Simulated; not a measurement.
# Calculations on LaSi2Ir2

**1. Relaxation**

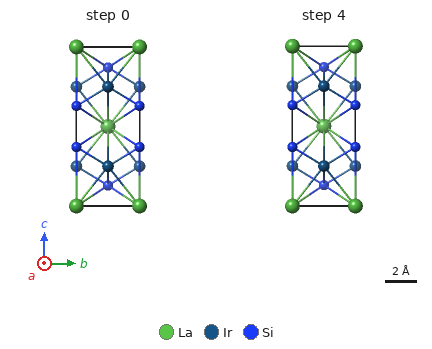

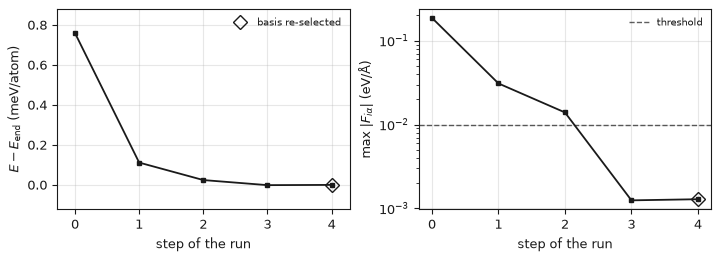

First and last geometry of a relaxation of a crystal of LaSi₂Ir₂ (built on the ThCr2Si2 type), with the history of the run. The picture is a ball-and-stick view of the conventional cell (2 times the calculation's cell), seen along the a axis. Lengths and directions refer to the drawn axes.

Case: volume × 1.040.

Level of theory: DFT PBE, scalar-relativistic, plane waves, PAW. Set-up: plane-wave cutoff 420 eV; k-point mesh 10 × 10 × 10; occupations gaussian; smearing width 0.05 eV; no spin polarisation; cell relaxed at fixed volume; force threshold 0.01 eV/Å; at most 40 steps.

> What do the curves and the structures tell?

It converged. The energy falls by 0.8 meV per atom in 3 accepted moves (4 points after the start). The largest force component goes from 0.19 to 0.0013 eV/Å. The pressure goes from −5.61 to −4.93 GPa. The SCF was repeated once at an unchanged geometry on a basis and grid sized afresh for the cell, which shifted the energy by less than 0.05 meV per atom at most. The largest moves relative to the cell, 0.017 Å, are those of Si atoms. Ir and La stay in place. The drawn cell changes at constant volume: a = b 4.187 → 4.176 Å (−0.2 %), c 10.551 → 10.604 Å (+0.5 %). Among the contacts that change: Ir–Si 2.451 → 2.441 Å, Ir–La 3.368 → 3.375 Å. The space group stays I4/mmm (No. 139).

```
step  E − E(0), meV/atom  largest force component, eV/Å  pressure, GPa                      note
   0                0.00                         0.1870          -5.61                          
   1               -0.65                         0.0309          -5.16                          
   2               -0.73                         0.0139          -4.89                          
   3               -0.76                         0.0012          -4.93                          
   4               -0.76                         0.0013          -4.93  same geometry, new basis
```

**2. Relaxation**

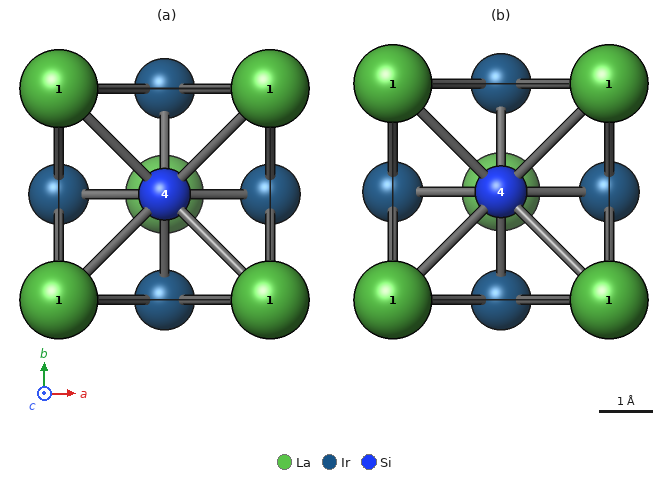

The structure of a crystal of LaSi$_{2}$Ir$_{2}$ (built on the ThCr2Si2 type) before (left) and after (right) a relaxation, at one scale.

A ball-and-stick model of the conventional cell (2 times the calculation's cell), seen along the c axis. Lengths and directions refer to the drawn axes.

Computed with DFT PBE, scalar-relativistic, plane waves, PAW.

Input file:
```yaml
crystal:
  lattice:
    - [-2.023115074, 2.023115074, 5.2981577928]
    - [2.023115074, -2.023115074, 5.2981577928]
    - [2.023115074, 2.023115074, -5.2981577928]
  atoms:
    - { symbol: La, position: [0.0, 0.0, 0.0] }
    - { symbol: Ir, position: [0.75, 0.25, 0.5] }
    - { symbol: Ir, position: [0.25, 0.75, 0.5] }
    - { symbol: Si, position: [0.374, 0.374, 0.0] }
    - { symbol: Si, position: [0.626, 0.626, 0.0] }
basis:
  ecutwfc: 420
  ecutrho_ratio: 4
kpoints:
  mp_grid: { grid: [10, 10, 10] }
hamiltonian:
  xc: pbe
scf:
  occupations: { method: gaussian, width: 0.05 }
output:
  forces: true
  stress: true
  eigenvalues: true
relax:
  f_tol: 0.01
  max_steps: 60
  cell: { stress_tol: 0.04 }
```

Launched with:
```bash
dft run input.yaml --threads 4 --pin off --max-ram 8192MiB --backend cpu --events-out ev --progress --plain --runs-dir out
```

### Summarise the run.

The largest moves relative to the cell, 0.017 Å, are those of Si4 and Si5. Si5 goes along +c. Ir and La stay in place. Cell: a = b 4.046 → 4.141 Å (+2.4 %), c 10.596 → 10.368 Å (−2.2 %). Volume +2.5 %. Near-neighbour distances that change, for instance: La1–Si4 3.963 → 3.861 Å, La1–Si4 (another image) 3.157 → 3.214 Å, Ir2–Si4 2.412 → 2.428 Å, La1–Ir2 3.333 → 3.318 Å. The space group stays I4/mmm (No. 139). The energy falls by 22.6 meV per atom in 4 accepted moves (6 points after the start). Largest force component: 0.33 eV/Å at the start, 0.0003 eV/Å at the end. The pressure goes from 4.81 to 0.01 GPa. The line search rejected the trial step at point 1 of the run, counted from 0. At 1 point the geometry stayed and the basis and grid were re-selected for the new cell (energy shift of 0.1 meV per atom at most each time).

**3. A change**

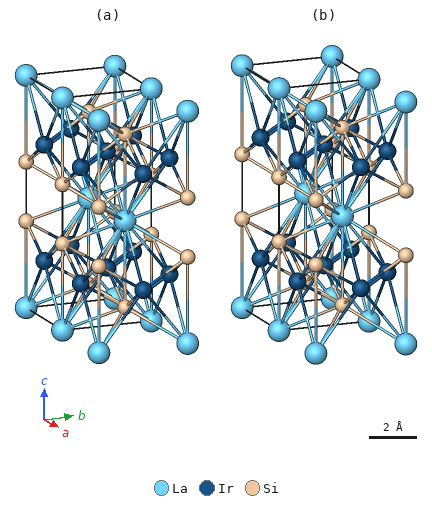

Left: crystalline LaSi₂Ir₂ (built on the ThCr2Si2 type). Right: the same structure after one change, at the same scale. The picture is a ball-and-stick view of the conventional cell (2 times the calculation's cell), repeated 2 × 1 × 1 with one cell outlined, seen slightly off an axis. Lengths and directions refer to the drawn axes.

These are results of DFT PBE, scalar-relativistic, plane waves, PAW, not measurements. Settings: plane-wave cutoff 420 eV; k-point mesh 10 × 10 × 10; occupations gaussian; smearing width 0.05 eV; no spin polarisation.

**Which change leads from the left to the right?**

The volume is changed by +7.0 %. The cell's shape and the atoms are relaxed at that volume.

**How do the computed properties respond?**

The drawn cell changes as follows: a = b 4.141 → 4.198 Å (+1.4 %), c 10.368 → 10.798 Å (+4.2 %); the volume changes by +7.0 %. The largest moves relative to the cell, 0.062 Å, are those of Si atoms. La and Ir stay in place. Near-neighbour distances before and after: Ir–La 3.318 → 3.419 Å, La–Si 3.861 → 3.959 Å, La–Si 3.214 → 3.299 Å, Ir–Si 2.428 → 2.448 Å. The space group stays I4/mmm (No. 139). Energy change: +32.7 meV per atom. The pressure goes from 0.0 to −7.7 GPa.

Wall-clock times with 5 atoms in the input: PBE fixed-volume relaxation (2 runs), 59 to 63 s each; PBE cell relaxation, 83 s. They ran on 4 threads of AMD EPYC (Zen 3). Each time covers all that its run computed. The hosts were shared, so the times are rough. The program was a development build.
